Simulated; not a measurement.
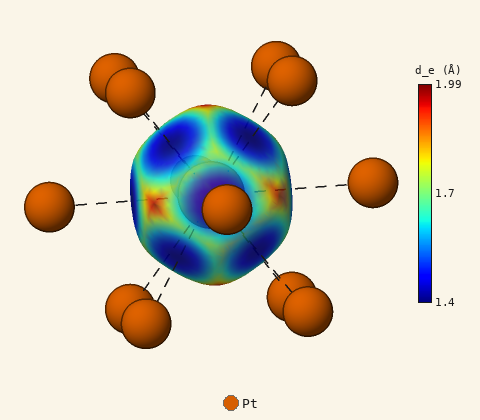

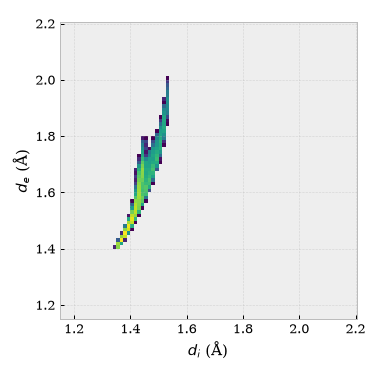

Hirshfeld surface computed for one Pt atom in Pt in space group P6_3/mmc, coloured by d_e. Dashed lines lead to the closest neighbours outside. The second picture is its fingerprint plot, coloured by area on a logarithmic scale (dark little, yellow much).

The surface is where the fragment's share of the procrystal density (the sum of the densities of spherically averaged neutral Hartree-Fock atoms) equals one half. d_i and d_e are the distances from the surface to the nearest nucleus inside and outside. From Rb on the atoms have core potentials, so only their outer electrons count.

Source of the atomic positions: the geometry relaxed with DFT, PBEsol, plane waves (420 eV) with PAW, scalar-relativistic; the starting structure was generated, so it need not be a known form of this composition.

```
CELL_PARAMETERS angstrom
2.75499 0.00000 0.00000
-1.37750 2.38589 0.00000
0.00000 0.00000 9.18691
ATOMIC_POSITIONS crystal
Pt 0.00000 0.00000 0.00000
Pt 0.00000 0.00000 0.50000
Pt 0.33333 0.66667 0.25000
Pt 0.66667 0.33333 0.75000
```

What is the shortest distance from the fragment to an atom outside it?

Pt–Pt, 2.75 Å.

How is the surface shared among contacts (nearest atom inside ··· nearest atom outside)?

Pt···Pt 100 %. The surface faces 12 neighbours with more than 2 % of its area each: 12 Pt.

Give the size and shape of the surface.

It encloses about 12.3 Å³, has an area of about 26 Å² and a globularity of 0.99 (1 for a sphere).

Where does the fingerprint reach closest to the origin?

The smallest d_i + d_e is about 2.8 Å, which belongs to the shortest contact, Pt···Pt at 2.75 Å; d_e runs from 1.40 to 1.99 Å.

Run time: the PBEsol relaxation behind this (4 atoms in its input) took 22 s of wall time on 2 threads (processor not recorded). The program was a development build.
